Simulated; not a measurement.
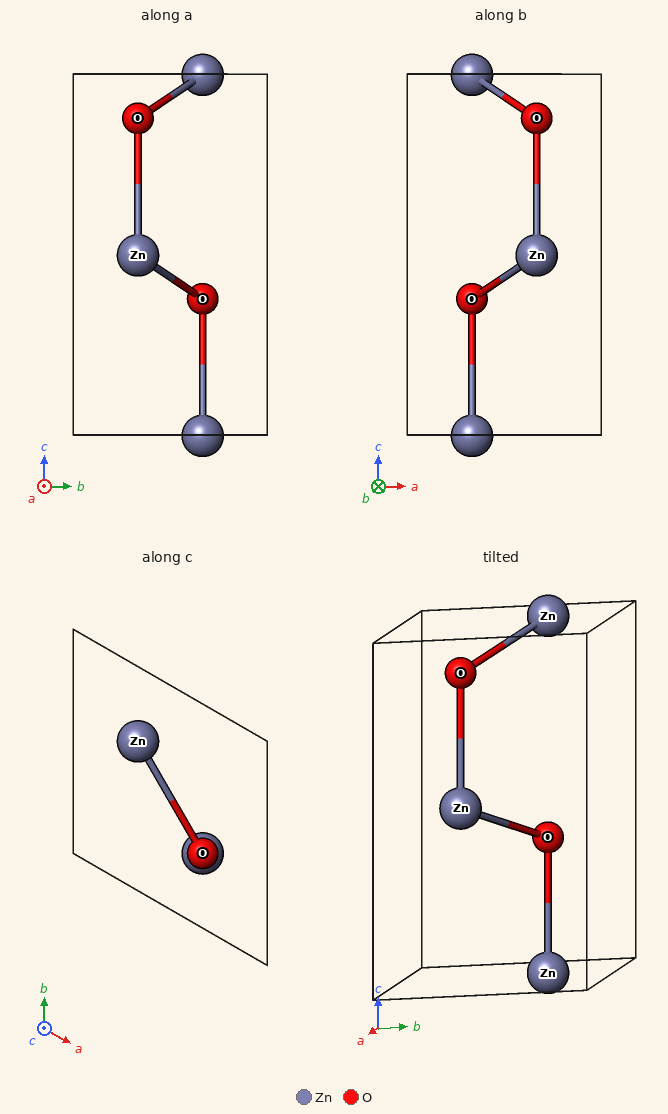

Structure drawing (ball-and-stick), viewed along the a axis, along the b axis, along the c axis and slightly off an axis. The edges of the conventional unit cell are marked.

Lattice parameters: a = 3.171 Å, b = 3.171 Å, c = 5.107 Å, α = 90.00°, β = 90.00°, γ = 120.00°. Put a along x and b in the xy plane.

Question: Write the structure as a POSCAR file, with free fractional coordinates to two decimals.

Answer:
```
Zn O
1.0
     3.171    0.000    0.000
    -1.585    2.746    0.000
     0.000    0.000    5.107
Zn O
2 2
Direct
  0.3333 0.6667 0.00
  0.6667 0.3333 0.50
  0.3333 0.6667 0.38
  0.6667 0.3333 0.88
```

The cell started as a structure type filled with these elements by a generator (whether the compound takes this form wasn't checked). The cell was then strained or its atoms displaced on purpose. It went into a calculation with the program.

At this level of theory the cell isn't at rest (compressed, at 17 GPa), so its distances can differ from those at equilibrium, the more so the softer the solid.

Time and hardware: the PBE single point behind this (4 atoms in its input) needed 3.1 s of wall time on 2 threads of AMD EPYC 7R13 (Zen 3), with a peak memory of 0.4 GiB. The host was shared with other jobs. The program was a development build.
